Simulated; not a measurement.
GdN (2 atoms in the cell), run with an electronic-structure code.

```
crystal:
  lattice:
    - [0.0, 2.490746794, 2.490746794]
    - [2.490746794, 0.0, 2.490746794]
    - [2.490746794, 2.490746794, 0.0]
  atoms:
    - { symbol: Gd, position: [0.5, 0.5, 0.5], spin: 7.0, spin_axis: [0.0, 0.0, 1.0] }
    - { symbol: "N", position: [0.0, 0.0, 0.0] }
basis:
  ecutwfc: 420
  ecutrho_ratio: 4
kpoints:
  mp_grid: { grid: [1, 1, 1] }
hamiltonian:
  xc: pbe
scf:
  occupations: { method: gaussian, width: 0.05 }
  max_iter: 100
output:
  forces: true
  stress: true
magnetization:
  noncollinear: true
  spin_orbit: true
```

Run as:
```bash
dft run input.yaml --threads 4 --pin off --max-ram 8192MiB --backend cpu --events-out ev --progress --plain --runs-dir out
```

**How does the iteration go?**

The run converged; it took 18 iterations in all. There are 2 passes, of 16 and 2 iterations. In pass 1, the residual falls unevenly and jumps up by a factor of two or more 3 times on the way down. The program keeps the magnetisation out of the quasi-Newton mixer until iteration 6 and then restarts the mixer with it. The input holds a fault (one k-point for a small cell). The SCF closed all the same, which doesn't make the results meaningful for the real system.

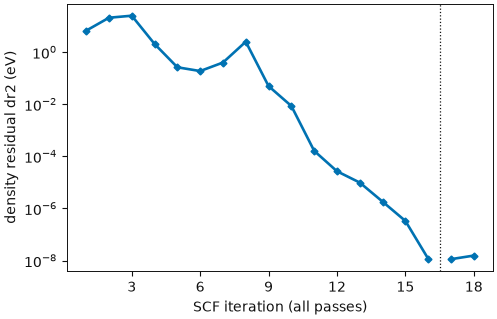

SCF iterations of a calculation: density residual dr2. The dotted line parts a first SCF on fewer bands from the closing SCF on all bands, which starts from the first one's density.
